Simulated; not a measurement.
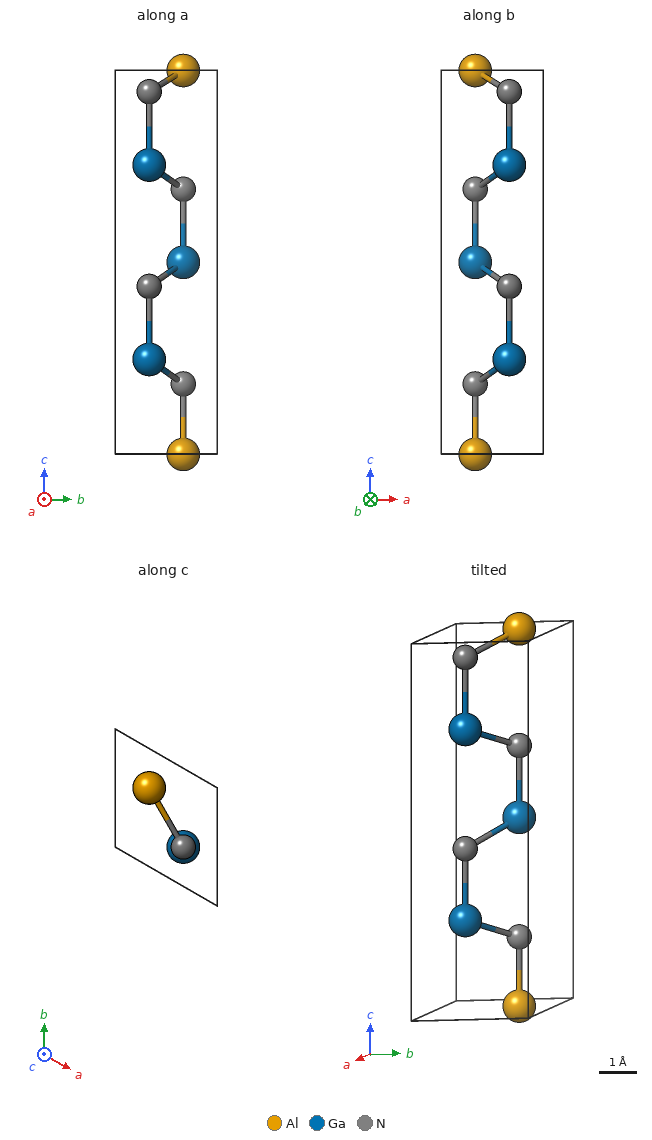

The image is a ball-and-stick drawing of a crystal, viewed along the a axis, along the b axis, along the c axis and slightly off an axis. The lines enclose the conventional unit cell; boundary atoms appear with their images.

Lattice parameters: a = 3.195 Å, b = 3.195 Å, c = 10.387 Å, α = 90.00°, β = 90.00°, γ = 120.00°.

Q: Convert the drawing into a table of Wyckoff sites, with free fractional coordinates to two decimals.

A: Space group P3m1 (No. 156).
```
atom  site       x       y     z
  Al    1b  0.3333  0.6667  0.00
  Ga    1b  0.3333  0.6667  0.50
  Ga    1c  0.6667  0.3333  0.25
  Ga    1c  0.6667  0.3333  0.75
   N    1b  0.3333  0.6667  0.18
   N    1b  0.3333  0.6667  0.69
   N    1c  0.6667  0.3333  0.44
   N    1c  0.6667  0.3333  0.94
```

Origin of the cell: a structure type filled with these elements by a generator (whether the compound takes this form wasn't checked). Cell shown after relaxation with DFT, PBE, plane waves, PAW.
